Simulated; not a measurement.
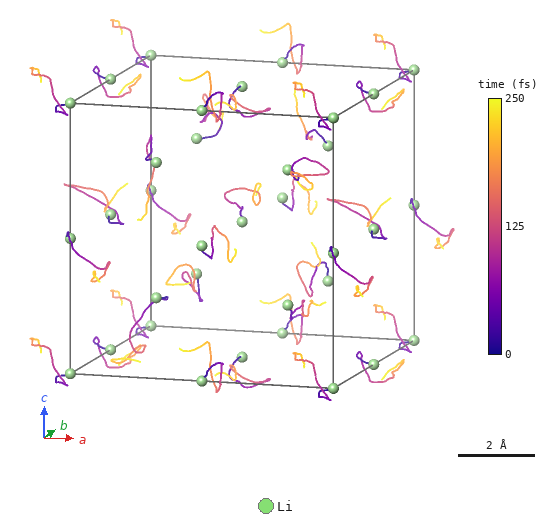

Molecular dynamics of a 16-atom cell of Li, 250 fs long. The cell was cut from the bcc crystal. Lines trace each atom's path, coloured by time; spheres stand at the starting positions. Seen slightly off an axis in the simulation cell.

Method: DFT PBEsol, scalar-relativistic, plane waves, PAW. Set-up: plane-wave cutoff 420 eV; k-point mesh 2 × 2 × 2; Fermi-Dirac smearing 0.16 eV; volume 1.15 times that of the reference cell; Langevin thermostat (NVT); set temperature 1800 K; time step 1 fs; friction 0.02 per fs.

Input
```yaml
crystal:
  lattice:
    - [7.312873, 0.0, 0.0]
    - [0.0, 7.312873, 0.0]
    - [0.0, 0.0, 7.312873]
  atoms:
    - { symbol: Li, position: [0.0, 0.0, 0.0] }
    - { symbol: Li, position: [0.5, 0.0, 0.0] }
    - { symbol: Li, position: [0.0, 0.5, 0.0] }
    - { symbol: Li, position: [0.0, 0.0, 0.5] }
    - { symbol: Li, position: [0.25, 0.25, 0.25] }
    - { symbol: Li, position: [0.5, 0.5, 0.0] }
    - { symbol: Li, position: [0.5, 0.0, 0.5] }
    - { symbol: Li, position: [0.75, 0.25, 0.25] }
    - { symbol: Li, position: [0.0, 0.5, 0.5] }
    - { symbol: Li, position: [0.25, 0.75, 0.25] }
    - { symbol: Li, position: [0.25, 0.25, 0.75] }
    - { symbol: Li, position: [0.5, 0.5, 0.5] }
    - { symbol: Li, position: [0.75, 0.75, 0.25] }
    - { symbol: Li, position: [0.75, 0.25, 0.75] }
    - { symbol: Li, position: [0.25, 0.75, 0.75] }
    - { symbol: Li, position: [0.75, 0.75, 0.75] }
basis:
  ecutwfc: 420.0
kpoints:
  mp_grid: { grid: [2, 2, 2] }
hamiltonian:
  xc: pbesol
scf:
  occupations: { method: fermi_dirac, width: 0.16 }
  lower_state_search: "off"
md:
  timestep: 1
  n_steps: 250
  ensemble: nvt_langevin
  temperature: 1800.0
  initial_velocities: maxwell_boltzmann
  seed: 370879
  friction: 0.02
```

Launched with:
```bash
dft run input.yaml --threads 1 --pin off --max-ram 3072MiB --backend cpu --events-out ev --progress --plain --runs-dir out
```

Describe the motion.

Answer. In the second half of the run the atoms are, in the root-mean-square, this far from where they began (common drift taken out): Li 1.28 Å. That is a large part of the typical shortest distance between atoms in the first frame, about 3.2 Å and still growing: the atoms leave their places as in a liquid, so the crystal loses its order. Over the second half the temperature averages 1692 K (spread ±302 K). The potential energy still changes at the end, so equilibrium isn't shown. The potential energy in the second half lies on average 228 meV per atom above the first frame.

Limits of the set-up: the k-point mesh may be coarse for a cell with partly filled bands.

The run took 18 min on 1 thread of Arm Neoverse V1, on a shared host, peak memory 0.53 GiB.
